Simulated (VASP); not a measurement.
# Band-structure calculation of CaO

CaO (Fm-3m, 2 atoms in the cell), computed with DFT, r2SCAN, plane waves, PAW (VASP 6.6.1).

The structure was built on a prototype by a generator. The geometry comes from this level: r2SCAN (a point of a series of strains). It belongs to a series of runs on one base structure; here: hydrostatic strain +2.0%.

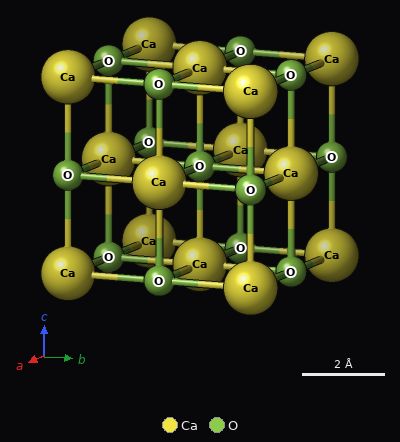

**Figure 1.** The structure as given in the input (ball-and-stick view of the cell 4 times as large as that of the calculation, set on its symmetry axes, seen slightly off an axis). An atom can appear more than once, as a periodic image.

### Results in brief

| quantity | value |
| --- | --- |
| outcome | converged |
| space group (tolerance 0.01 Å) | Fm-3m (225) |
| electrons treated | 16 |
| free energy | −19.4309 eV |
| Fermi energy | 1.947 eV |
| band gap | 4.20 eV |
| pressure | −5.29 GPa |
| largest force (length of the vector) | under 0.001 eV/Å |
| hardware | 1 CPU thread, shared host |
| wall time | 72 s |
| peak memory | 0.19 GiB |

### Notes

The cell is under a tension of 5.3 GPa at this level, so it is not at its volume of zero pressure.

### INCAR
```
ENCUT = 520.000000
SIGMA = 0.010000
EDIFF = 1.00e-07
ALGO = Normal
METAGGA = R2SCAN
PREC = Accurate
IBRION = -1
ISIF = 2
ISMEAR = 0
NBANDS = 15
NELM = 120
NSW = 0
LASPH = .TRUE.
LCHARG = .TRUE.
LELF = .TRUE.
LWAVE = .FALSE.
LREAL = .FALSE.
```

### KPOINTS
```
KPOINTS created by Atomic Simulation Environment
0
Gamma
10 10 10
0 0 0
```

### KPOINTS_OPT
```
special points
7
Reciprocal
0.0000000000 0.0000000000 0.0000000000 1
0.5000000000 0.0000000000 0.5000000000 1
0.6250000000 0.2500000000 0.6250000000 1
0.3750000000 0.3750000000 0.7500000000 1
0.5000000000 0.5000000000 0.5000000000 1
0.5000000000 0.2500000000 0.7500000000 1
0.0000000000 0.5000000000 0.5000000000 1
```

### POSCAR
```
Ca O
 1.0000000000000000
     0.0000000000000000    2.4455011158000000    2.4455011158000000
     2.4455011158000000    0.0000000000000000    2.4455011158000000
     2.4455011158000000    2.4455011158000000    0.0000000000000000
 Ca  O
   1   1
Cartesian
  0.0000000000000000  0.0000000000000000  0.0000000000000000
  2.4455011158000000  2.4455011158000000  2.4455011158000000
```

Run as:
```bash
mpirun -np 1 vasp_std
```

### OSZICAR
```
N       E                     dE             d eps       ncg     rms          rms(c)
DAV:   1     0.118704500502E+03    0.11870E+03   -0.83603E+03  1410   0.110E+03
DAV:   2    -0.195623323639E+02   -0.13827E+03   -0.12918E+03  1851   0.299E+02
DAV:   3    -0.250840521414E+02   -0.55217E+01   -0.54849E+01  1697   0.615E+01
DAV:   4    -0.252294972203E+02   -0.14545E+00   -0.14536E+00  1906   0.895E+00
DAV:   5    -0.252314587461E+02   -0.19615E-02   -0.19615E-02  1620   0.952E-01    0.769E+00
DAV:   6    -0.192813377229E+02    0.59501E+01   -0.35680E+00  1872   0.231E+01    0.264E+00
DAV:   7    -0.194257171328E+02   -0.14438E+00   -0.48661E-01  1494   0.487E+00    0.195E+00
DAV:   8    -0.194644140825E+02   -0.38697E-01   -0.18606E-01  1410   0.450E+00    0.143E+00
DAV:   9    -0.194313041741E+02    0.33110E-01   -0.83287E-02  1459   0.272E+00    0.128E-01
DAV:  10    -0.194307993281E+02    0.50485E-03   -0.37762E-03  1564   0.599E-01    0.693E-02
DAV:  11    -0.194309618719E+02   -0.16254E-03   -0.51415E-04  1620   0.201E-01    0.441E-02
DAV:  12    -0.194309152973E+02    0.46575E-04   -0.13325E-04  1704   0.970E-02    0.103E-02
DAV:  13    -0.194309161879E+02   -0.89057E-06   -0.69265E-06  1648   0.281E-02    0.758E-03
DAV:  14    -0.194309157415E+02    0.44644E-06   -0.48099E-07  1793   0.566E-03    0.453E-03
DAV:  15    -0.194309150336E+02    0.70786E-06   -0.94592E-07  1480   0.725E-03    0.522E-04
DAV:  16    -0.194309150232E+02    0.10400E-07   -0.22554E-08   796   0.159E-03
   1 F= -.19430915E+02 E0= -.19430915E+02  d E =0.000000E+00
       N       E                     dE             ncg
DAV:   1     0.243189568908E+02   -0.43872E+04      210
DAV:   2    -0.861649552522E+03   -0.88597E+03      266
DAV:   3    -0.892626071502E+03   -0.30977E+02      252
DAV:   4    -0.893434920583E+03   -0.80885E+00      284
DAV:   5    -0.893444466903E+03   -0.95463E-02      245
DAV:   6    -0.893444678391E+03   -0.21149E-03      254
DAV:   7    -0.893444684616E+03   -0.62254E-05      243
DAV:   8    -0.893444684798E+03   -0.18206E-06      207
DAV:   9    -0.893444684804E+03   -0.53342E-08      175
```

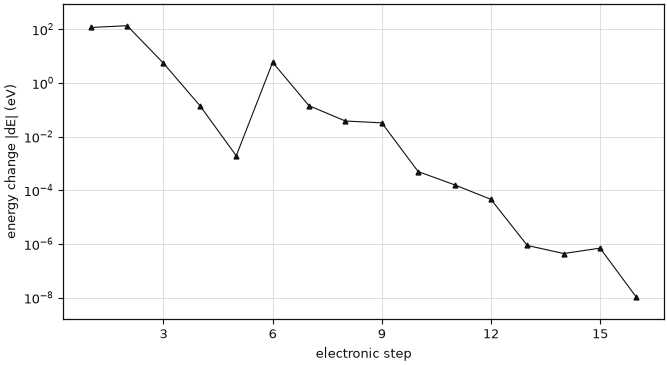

**Figure 2.** Convergence of the self-consistent field: energy change |dE| against the electronic step. It takes 16 electronic steps. The density is held fixed in the first few steps, and dE rises again when its update begins.

### Parts of OUTCAR
```
k-points           NKPTS =     47   k-points in BZ     NKDIM =     47   number of bands    NBANDS=     15

   NELECT =      16.0000    total number of electrons

   dimension x,y,z NGX =    28 NGY =   28 NGZ =   28
   dimension x,y,z NGXF=    56 NGYF=   56 NGZF=   56

  energy-cutoff  :      520.00
  volume of cell :       29.25
      direct lattice vectors                 reciprocal lattice vectors
     0.000000000  2.445501116  2.445501116    -0.204457073  0.204457073  0.204457073
     2.445501116  0.000000000  2.445501116     0.204457073 -0.204457073  0.204457073
     2.445501116  2.445501116  0.000000000     0.204457073  0.204457073 -0.204457073

 k-points in reciprocal lattice and weights: KPOINTS created by Atomic Simulation Env
   0.00000000  0.00000000  0.00000000       0.001
   0.10000000  0.00000000  0.00000000       0.008
   0.20000000  0.00000000  0.00000000       0.008
   0.30000000  0.00000000  0.00000000       0.008
   0.40000000  0.00000000  0.00000000       0.008
   0.50000000  0.00000000  0.00000000       0.004
   0.10000000  0.10000000  0.00000000       0.006
   0.20000000  0.10000000  0.00000000       0.024
   0.30000000  0.10000000  0.00000000       0.024
   0.40000000  0.10000000  0.00000000       0.024
   0.50000000  0.10000000  0.00000000       0.024
  -0.40000000  0.10000000  0.00000000       0.024
  -0.30000000  0.10000000  0.00000000       0.024
  -0.20000000  0.10000000  0.00000000       0.024
  -0.10000000  0.10000000  0.00000000       0.012
   0.20000000  0.20000000  0.00000000       0.006
   0.30000000  0.20000000  0.00000000       0.024
   0.40000000  0.20000000  0.00000000       0.024
   0.50000000  0.20000000  0.00000000       0.024
  -0.40000000  0.20000000  0.00000000       0.024
  -0.30000000  0.20000000  0.00000000       0.024
  -0.20000000  0.20000000  0.00000000       0.012
   0.30000000  0.30000000  0.00000000       0.006
   0.40000000  0.30000000  0.00000000       0.024
   0.50000000  0.30000000  0.00000000       0.024
  -0.40000000  0.30000000  0.00000000       0.024
  -0.30000000  0.30000000  0.00000000       0.012
   0.40000000  0.40000000  0.00000000       0.006
   0.50000000  0.40000000  0.00000000       0.024
  -0.40000000  0.40000000  0.00000000       0.012
   0.50000000  0.50000000  0.00000000       0.003
   0.30000000  0.20000000  0.10000000       0.024
   0.40000000  0.20000000  0.10000000       0.048
   0.50000000  0.20000000  0.10000000       0.048
  -0.40000000  0.20000000  0.10000000       0.024
   0.40000000  0.30000000  0.10000000       0.024
   0.50000000  0.30000000  0.10000000       0.048
  -0.40000000  0.30000000  0.10000000       0.048
  -0.30000000  0.30000000  0.10000000       0.048
  -0.20000000  0.30000000  0.10000000       0.024
   0.50000000  0.40000000  0.10000000       0.024
  -0.40000000  0.40000000  0.10000000       0.048
  -0.30000000  0.40000000  0.10000000       0.024
  -0.40000000  0.50000000  0.10000000       0.012
  -0.40000000  0.40000000  0.20000000       0.024
  -0.30000000  0.40000000  0.20000000       0.024
  -0.30000000  0.50000000  0.20000000       0.012

 E-fermi :   1.9474

 k-point     1 :       0.0000    0.0000    0.0000
  band No.  band energies     occupation
      1     -37.5533      2.00000
      2     -17.4779      2.00000
      3     -17.4779      2.00000
      4     -17.4779      2.00000
      5     -14.6428      2.00000
      6       1.7310      2.00000
      7       1.7310      2.00000
      8       1.7310      2.00000
      9       6.7301      0.00000
     10       8.4477      0.00000
     11       8.4477      0.00000
     12       8.4477      0.00000
     13       9.9544      0.00000
     14       9.9544      0.00000
     15      17.1564      0.00000

 k-point     2 :       0.1000    0.0000    0.0000
  band No.  band energies     occupation
      1     -37.5457      2.00000
      2     -17.5985      2.00000
      3     -17.4823      2.00000
      4     -17.4822      2.00000
      5     -14.5157      2.00000
      6       1.3962      2.00000
      7       1.6068      2.00000
      8       1.6068      2.00000
      9       7.1759      0.00000
     10       8.4089      0.00000
     11       8.6117      0.00000
     12       8.6118      0.00000
     13      10.1769      0.00000
     14      10.1769      0.00000
     15      17.5302      0.00000

 k-point     3 :       0.2000    0.0000    0.0000
  band No.  band energies     occupation
      1     -37.5259      2.00000
      2     -17.8754      2.00000
      3     -17.4934      2.00000
      4     -17.4934      2.00000
      5     -14.2188      2.00000
      6       0.6720      2.00000
      7       1.3056      2.00000
      8       1.3056      2.00000
      9       8.1783      0.00000
     10       8.4494      0.00000
     11       9.0650      0.00000
     12       9.0650      0.00000
     13      10.7582      0.00000
     14      10.7582      0.00000
     15      18.0438      0.00000

 k-point     4 :       0.3000    0.0000    0.0000
  band No.  band energies     occupation
      1     -37.5012      2.00000
      2     -18.1671      2.00000
      3     -17.5071      2.00000
      4     -17.5071      2.00000
      5     -13.9009      2.00000
      6      -0.0570      2.00000
      7       0.9711      2.00000
      8       0.9711      2.00000
      9       8.5842      0.00000
     10       9.4094      0.00000
     11       9.6861      0.00000
     12       9.6861      0.00000
     13      11.5031      0.00000
     14      11.5031      0.00000
     15      17.5304      0.00000

 k-point     5 :       0.4000    0.0000    0.0000
  band No.  band energies     occupation
      1     -37.4811      2.00000
      2     -18.3761      2.00000
      3     -17.5181      2.00000
      4     -17.5180      2.00000
      5     -13.6695      2.00000
      6      -0.5702      2.00000
      7       0.7243      2.00000
      8       0.7243      2.00000
      9       8.9583      0.00000
     10      10.2518      0.00000
     11      10.2518      0.00000
     12      10.2564      0.00000
     13      12.1821      0.00000
     14      12.1821      0.00000
     15      16.6136      0.00000

 [... the levels of 41 k-points are left out ...]

 k-point    47 :      -0.3000    0.5000    0.2000
  band No.  band energies     occupation
      1     -37.4491      2.00000
      2     -17.8687      2.00000
      3     -17.8317      2.00000
      4     -17.7741      2.00000
      5     -14.1166      2.00000
      6       0.5811      2.00000
      7       0.6020      2.00000
      8       0.8337      2.00000
      9       7.7206      0.00000
     10       9.2868      0.00000
     11      10.4489      0.00000
     12      11.6112      0.00000
     13      11.9721      0.00000
     14      15.4335      0.00000
     15      15.9121      0.00000

  Total       -0.9657894     -0.9657894     -0.9657894     -0.0000000     -0.0000000      0.0000000
  in kB      -52.9004585    -52.9004585    -52.9004585     -0.0000000     -0.0000000      0.0000000
  external PRESSURE =     -52.9004585 kB  Pullay stress =       0.0000000 kB

 POSITION                                       TOTAL-FORCE (eV/Angst)
 -----------------------------------------------------------------------------------
      0.00000      0.00000      0.00000        -0.000000     -0.000000      0.000000
      2.44550      2.44550      2.44550         0.000000      0.000000     -0.000000
 -----------------------------------------------------------------------------------
    total drift:                                0.000000      0.000000      0.000000

  FREE ENERGIE OF THE ION-ELECTRON SYSTEM (eV)
  ---------------------------------------------------
  free  energy   TOTEN  =       -19.4309150232 eV

  energy  without entropy=      -19.4309150232  energy(sigma->0) =      -19.43091502
```

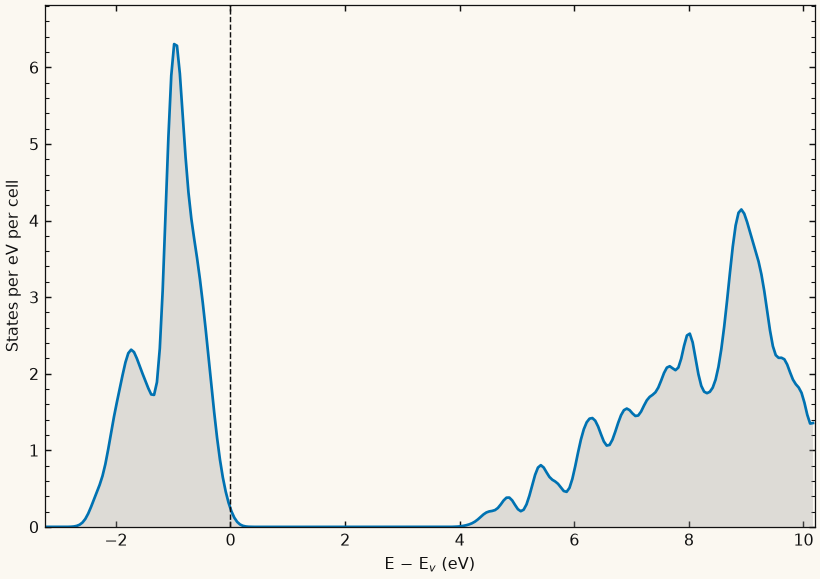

**Figure 3.** Density of states (the curve is built from the levels of the k mesh with Gaussians 0.3 eV wide, which also blur the band edges), with energies from the valence-band top. There is a gap of 4.20 eV on the k-point mesh. Small ripples come from the finite k-point mesh.

Hardware used: one MPI rank of Intel Xeon Platinum 8488C. The machine was shared with other jobs.
